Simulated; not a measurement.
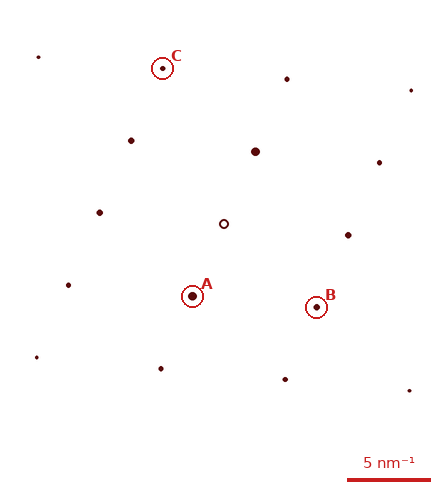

Simulated selected-area electron diffraction pattern (200 kV, kinematic approximation, thin crystal, B = 1 Å² for all atoms). The zone axis points towards the electron source and the pattern is seen from the source side.

The sample is Sc, space group Pm-3m (No. 221), a = 2.975 Å. Structure: coordinates from a relaxation with the program, DFT, PBE, plane waves (420 eV) with PAW, scalar-relativistic; the starting structure was generated, so it need not be a known form of this composition.

Spot A is indexed -1 1 0 and spot B -1 0 2.

Question: Give hkl for C.

Answer: C = −A − B = 2 -1 -2 (d = 0.992 Å).

Question: Give [uvw].

Answer: The cross product of A and B is parallel to [221]; every spot obeys hu + kv + lw = 0.

Question: What are the spacings of A and B and the angle between them?

Answer: d(A) = 2.104 Å, d(B) = 1.330 Å, and the angle is 71.6°.

Run time: a run of the PBE relaxation behind this took 4 s on 2 threads of Arm Neoverse V2, with a peak memory of 0.34 GiB. The host was shared, and the program was a development build.
